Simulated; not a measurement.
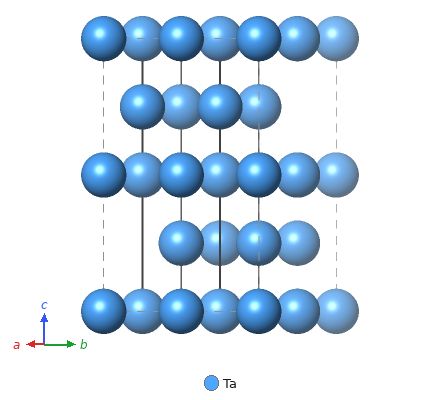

The structure, seen along [210]; the drawing may span several cells.

Given this structure, the geometry relaxed with DFT, BLYP, plane waves (420 eV) with PAW, scalar-relativistic; the starting structure was generated, so it need not be a known form of this composition, written in its standard cell:

```xyz
4
Lattice="2.9413 0.0000 0.0000 -1.4706 2.5472 0.0000 0.0000 0.0000 10.3486" Properties=species:S:1:pos:R:3 pbc="T T T"
Ta    0.0000    0.0000    0.0000
Ta    0.0000    0.0000    5.1743
Ta    0.0000    1.6981    2.5871
Ta    1.4706    0.8491    7.7614
```

Question: Predict the [210] zone-axis pattern (80 kV, kinematic, B = 1 Å²).

Answer: The spots form a rectangular net whose two shortest vectors correspond to d = 2.59 Å and 1.47 Å, 90.0° apart. They are 0 0 4 and 1 -2 0. The pattern has symmetry 2mm. A glide plane extinguishes reflections such as 1 -2 -1, 1 -2 1, 1 -2 -3; a screw axis and a glide plane both extinguish reflections such as 0 0 1, 0 0 3, 0 0 5; reflections such as 0 0 2, 0 0 6, 1 -2 -2 are allowed by the space group alone, but for these atoms absent or too weak to see.

Strongest reflections with d > 0.80 Å, one of each family (|F|² from tabulated Gaussian fits of the electron scattering factors, times a small damping for the curvature of the Ewald sphere):

```tsv
hkl	d (Å)	I (strongest = 100)
0 0 4	2.587	100
1 -2 0	1.471	33
0 0 8	1.294	24
1 -2 4	1.279	23
1 -2 8	0.971	10
0 0 12	0.862	6
```

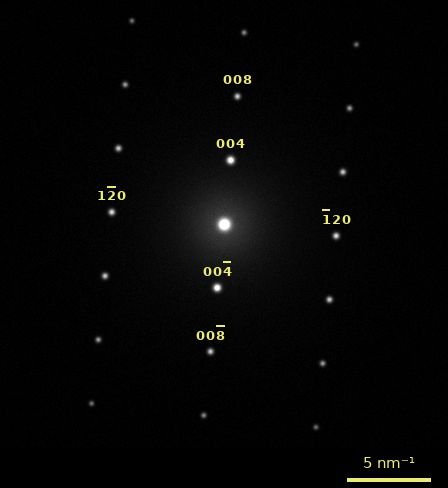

Calculated pattern, seen from the source side with [210] pointing towards the source.

Timing: the BLYP relaxation behind this (4 atoms in its input) took 26 s (wall time) on 2 threads of Arm Neoverse V2. The command was `dft run input.yaml --threads 2 --pin off --max-ram 5120MiB --backend cpu --events-out ev --progress --plain --runs-dir out`. The host was shared, and the program was a development build.
